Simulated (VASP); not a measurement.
System: zincblende GaAs, space group F-43m (No. 216), 2 atoms in the primitive cell, relaxed with r2SCAN; cubic a = 5.666 Å. Starting point: PBE, VASP PAW GW set, no spin polarisation, no spin-orbit coupling, 4×4×4 k mesh, 400 eV cutoff, Gaussian smearing of 0.01 eV (VASP). Many-body step: G0W0 with empty bands 135, screening cutoff 120 eV and frequency points 64.

In PBE the smallest gap over these k points is 0.45 eV, with direct gaps of 0.45 eV at Γ, 2.10 eV at L and 4.12 eV at X.

Question: What does G0W0 give?

Answer: Over the k points that were corrected, the smallest gap goes from 0.45 eV in PBE (direct at Γ) to 1.34 eV in G0W0 (direct at Γ), a change of +0.89 eV (+198 %). Counted from the valence top, the lowest empty level moves by +0.89 eV at Γ, +0.62 eV at L and +0.27 eV at X; over the 8 points that were corrected the shifts run from +0.27 to +0.89 eV: a spread of 0.62 eV on a mean of 0.53 eV, so one scissor shift doesn't describe this level. The top filled level also moves against the valence top, by −0.14 eV at W. Down to 6.8 eV under the top, the filled levels keep their spacing within a few percent.

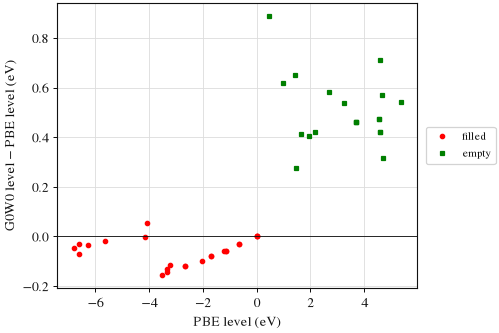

Change of each level from PBE to G0W0 against its PBE energy, both sets counted from their own valence top.

```csv
k point,PBE direct gap (eV),G0W0 direct gap (eV)
Γ,0.45,1.34
L,2.10,2.78
X,4.12,4.51
```

The k mesh is coarse (spacing up to 0.48 Å⁻¹), so the values aren't converged. The filled d shell of Ga makes such GW gaps lie low. The GW screening of so narrow a gap isn't settled on this k mesh. Spin-orbit coupling is left out, which matters for As. Bands, cutoffs and mesh are finite, so these values aren't at the basis limit.

The VASP run behind this (2 atoms in its input) took 7.6 min of wall time on one MPI rank of Intel Xeon Platinum 8488C. The command was `mpirun -np 1 vasp_std`. The host was shared with other jobs.
